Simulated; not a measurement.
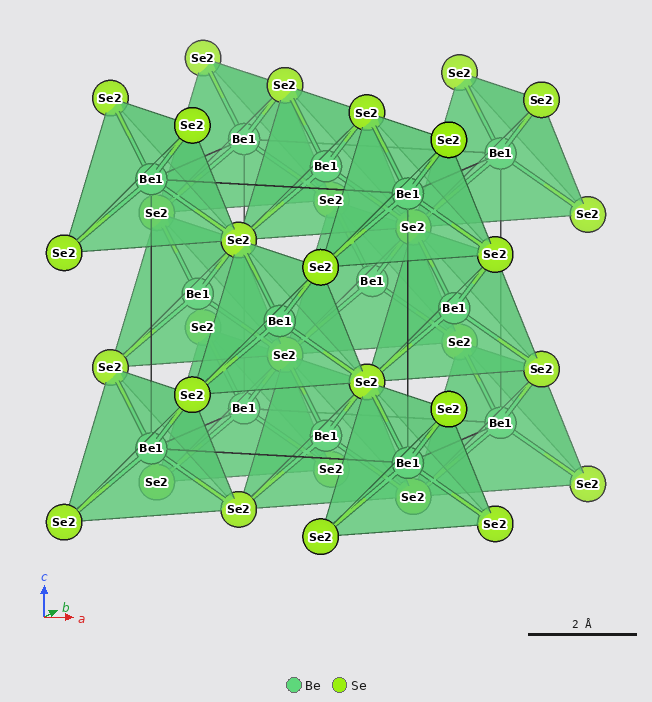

The structure (polyhedral view of the cell 4 times as large as that of the calculation, set on its symmetry axes, seen slightly off an axis; polyhedra are completed across the faces of the cell; atoms are numbered from 1 in the order of the input).

**What a change does: single-point calculation on BeSe**

System: BeSe (F-43m, 2 atoms in the cell).
Method of run A: DFT with PBE, PAW plane waves, no spin polarisation.

The structure is a generated one, with these elements put on the sites of a known structure type; it need not be a known phase. Text and figures count atoms from 1; the logs count them from 0 in places.

Input, run A:
```yaml
crystal:
  lattice:
    - [0.0, 2.532811, 2.532811]
    - [2.532811, 0.0, 2.532811]
    - [2.532811, 2.532811, 0.0]
  atoms:
    - { symbol: Be, position: [0.0, 0.0, 0.0] }
    - { symbol: Se, position: [0.25, 0.25, 0.25] }
  symmetry: { tolerance: 0.0003 }
kpoints:
  mp_grid: { grid: [6, 6, 6], shift: [0, 0, 0] }
magnetization:
  spin_polarized: false
scf:
  occupations: { method: fermi_dirac, width: 0.0103 }
hamiltonian:
  pseudopotentials: { kind: paw }
  xc: pbe
basis:
  ecutwfc: 420
output:
  forces: true
  stress: true
  eigenvalues: true
```

Launched with:
```bash
dft run input.yaml --threads 1 --pin off --max-ram 2560MiB --backend cpu --events-out ev --progress --plain --runs-dir out
```

Hardware: 1 thread of an Arm (aarch64) CPU, shared host.

Output, shortened to warnings, some set-up lines, iterations and results (run A):
```
Basis set: ecut = 420 eV, 609 PW (Γ), exchange–correlation on 48×48×48 points (8 copies of the dense FFT grid, shifted against one another)
Symmetry: 24 space group operations
k-points: 16 of 216 (time reversal used)
Initial density: superposition of atomic densities (neutral atoms: chi_scale 0, normalization atom), corrected by the library's trained network
[...]
SCF iter   1: F=—  HF=-5563.396319 eV  |F-HF|=—  |Δ(HF+E_count)|=         —  Δρ=4.92e-4  dr2=5.77e-5  ethr=1.77e-3  ⟨swp⟩=6.4  Hψ=1293  notcnv=0
SCF iter   2: F=—  HF=-5563.396277 eV  |F-HF|=—  |Δ(HF+E_count)|=   4.21e-5  Δρ=4.13e-4  dr2=6.23e-5  ethr=3.20e-7  ⟨swp⟩=2.0  Hψ=541  notcnv=0
SCF iter   3: F=—  HF=-5563.396268 eV  |F-HF|=—  |Δ(HF+E_count)|=   9.26e-6  Δρ=1.85e-4  dr2=7.57e-6  ethr=3.20e-7  ⟨swp⟩=2.9  Hψ=344  notcnv=0
SCF iter   4: F=—  HF=-5563.396281 eV  |F-HF|=—  |Δ(HF+E_count)|=   1.25e-5  Δρ=6.47e-5  dr2=1.94e-6  ethr=4.20e-8  ⟨swp⟩=2.9  Hψ=357  notcnv=0
SCF iter   5: F=—  HF=-5563.396280 eV  |F-HF|=—  |Δ(HF+E_count)|=   4.65e-7  Δρ=2.96e-5  dr2=4.27e-7  ethr=1.08e-8  ⟨swp⟩=1.6  Hψ=238  notcnv=0
SCF iter   6: F=-5563.396280 eV  HF=-5563.396280 eV  |F-HF|=6.41e-8  |Δ(HF+E_count)|=   1.79e-7  Δρ=1.11e-5  dr2=6.18e-8  ethr=5.56e-10  ⟨swp⟩=2.1  Hψ=779  notcnv=0
SCF 1 converged in 6 iterations: F = -5563.396280 eV  dr2 = 6.18e-8
SCF converged after 6 iterations
Free energy (F): -5563.396280 eV
Harris-Foulkes:  -5563.396280 eV  (|F-HF|=6.41e-8)
Internal energy: -5563.396280 eV  (E = F + TS)
E sigma→0 (E₀):  -5563.396280 eV
Fermi energy:    8.859188 eV
--- Per-component energies (eV) ---
  E_band       = -374.324498
  E_kinetic    = 140.777907
  E_local      = -2478.077711  (includes V_loc(G=0)·N_el)
  E_nonlocal   = -591.946136
  E_hartree    = 1228.084183
  E_xc         = -124.753249
  E_vxc        = -120.066915  (∫ρ·V_xc dr)
  E_paw        = -1970.239963  (= ΣΔE_a)
  E_vpaw       = 218.831994  (= ΣTr[D̂ρ^β])
  E_aug_tail   = -0.000585  (compensation charges beyond the density's cutoff)
  E_ewald      = -1767.240725
  E_smearing   = -0.000000  (= −TS)
  E_closure    = 0.000000  (closes the sum)
  Σ components = -5563.396280   (vs F -5563.396280, Δ=0.00e0)
--- Forces (eV/Å), atoms counted from 1 ---
  atom   1  Be     0.00000000    -0.00000000    -0.00000000
  atom   2  Se    -0.00000000    -0.00000000     0.00000000
  max |Σ_I F_I| component: 2.87e-16 eV/Å
--- Stress (GPa, compression-positive) ---
        5.655903      -0.000000      -0.000000
        0.000000       5.655903       0.000000
       -0.000000       0.000000       5.655903
  P = ⅓ Tr σ = 5.6559 GPa (56.559 kbar)
```

The input of run B differs as follows (lines with − go, lines with + come):
```diff
-  occupations: { method: fermi_dirac, width: 0.0103 }
+  occupations: { method: tetrahedron }
```

What does this change do to the results?

The energy doesn't change within 0.01 meV per atom. The number of SCF iterations is the same.

Output, shortened to warnings, some set-up lines, iterations and results (run B):
```
Warning: output.forces, output.stress, relax.cell or npt_langevin: where a Kohn–Sham band that disperses or a degenerate level is filled in part under the method tetrahedron, the forces or the stress that this run publishes need not agree with its energy (scf.occupations.method in the input reference, under Limitations); prefer a smearing scheme for the forces or the stress
Basis set: ecut = 420 eV, 609 PW (Γ), exchange–correlation on 48×48×48 points (8 copies of the dense FFT grid, shifted against one another)
Symmetry: 24 space group operations
k-points: 16 of 216 (time reversal used)
Initial density: superposition of atomic densities (neutral atoms: chi_scale 0, normalization atom), corrected by the library's trained network
[...]
SCF iter   1: F=—  HF=-5563.396319 eV  |F-HF|=—  |Δ(HF+E_count)|=         —  Δρ=4.92e-4  dr2=5.77e-5  ethr=1.77e-3  ⟨swp⟩=6.4  Hψ=1293  notcnv=0
SCF iter   2: F=—  HF=-5563.396277 eV  |F-HF|=—  |Δ(HF+E_count)|=   4.21e-5  Δρ=4.13e-4  dr2=6.23e-5  ethr=3.20e-7  ⟨swp⟩=2.7  Hψ=569  notcnv=0
SCF iter   3: F=—  HF=-5563.396268 eV  |F-HF|=—  |Δ(HF+E_count)|=   9.26e-6  Δρ=1.85e-4  dr2=7.57e-6  ethr=3.20e-7  ⟨swp⟩=2.8  Hψ=401  notcnv=0
SCF iter   4: F=—  HF=-5563.396281 eV  |F-HF|=—  |Δ(HF+E_count)|=   1.25e-5  Δρ=6.47e-5  dr2=1.94e-6  ethr=4.20e-8  ⟨swp⟩=3.2  Hψ=422  notcnv=0
SCF iter   5: F=—  HF=-5563.396280 eV  |F-HF|=—  |Δ(HF+E_count)|=   4.65e-7  Δρ=2.96e-5  dr2=4.27e-7  ethr=1.08e-8  ⟨swp⟩=2.5  Hψ=304  notcnv=0
SCF iter   6: F=-5563.396280 eV  HF=-5563.396280 eV  |F-HF|=6.40e-8  |Δ(HF+E_count)|=   1.79e-7  Δρ=1.11e-5  dr2=6.17e-8  ethr=5.56e-10  ⟨swp⟩=2.2  Hψ=836  notcnv=0
SCF 1 converged in 6 iterations: F = -5563.396280 eV  dr2 = 6.17e-8
SCF converged after 6 iterations
Stability not checked: this state was not tested for a lower state beside it, because cold or Methfessel-Paxton smearing, or corrected tetrahedra, fill the levels in a way that the test cannot read (fill_not_monotonic; see scf.lower_state_search)
Free energy (F): -5563.396280 eV
Harris-Foulkes:  -5563.396280 eV  (|F-HF|=6.40e-8)
Internal energy: -5563.396280 eV  (E = F + TS)
E sigma→0 (E₀):  -5563.396280 eV
Fermi energy:    7.595073 eV
--- Per-component energies (eV) ---
  E_band       = -374.324495
  E_kinetic    = 140.777906
  E_local      = -2478.077707  (includes V_loc(G=0)·N_el)
  E_nonlocal   = -591.946135
  E_hartree    = 1228.084179
  E_xc         = -124.753248
  E_vxc        = -120.066914  (∫ρ·V_xc dr)
  E_paw        = -1970.239964  (= ΣΔE_a)
  E_vpaw       = 218.831992  (= ΣTr[D̂ρ^β])
  E_aug_tail   = -0.000585  (compensation charges beyond the density's cutoff)
  E_ewald      = -1767.240725
  E_smearing   = -0.000000  (= −TS)
  E_closure    = 0.000000  (closes the sum)
  Σ components = -5563.396280   (vs F -5563.396280, Δ=0.00e0)
--- Forces (eV/Å), atoms counted from 1 ---
  atom   1  Be     0.00000000    -0.00000000     0.00000000
  atom   2  Se    -0.00000000    -0.00000000    -0.00000000
  max |Σ_I F_I| component: 3.97e-16 eV/Å
--- Stress (GPa, compression-positive) ---
        5.655902      -0.000000      -0.000000
        0.000000       5.655902       0.000000
       -0.000000       0.000000       5.655902
  P = ⅓ Tr σ = 5.6559 GPa (56.559 kbar)
```

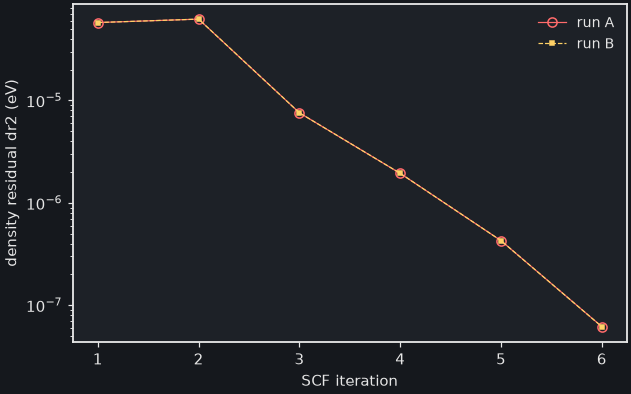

Convergence of the two runs: density residual dr2 against the SCF iteration. Run A takes 6 iterations in all, and run B takes 6.

The two runs side by side:

```csv
quantity,run A,run B
outcome,converged,converged
free energy per atom (eV),−2781.6981,−2781.6981
gap on the mesh (eV),2.53,2.53
pressure (GPa),5.66,5.66
largest force (eV/Å),0.000,0.000
SCF iterations,6,6
irreducible k-points,16,16
plane waves at Γ,609,609
wall time (shared host),0.71 s,0.74 s
```

For both runs: The cell is under a pressure of 5.7 GPa at this level, so it is not at its volume of zero pressure.
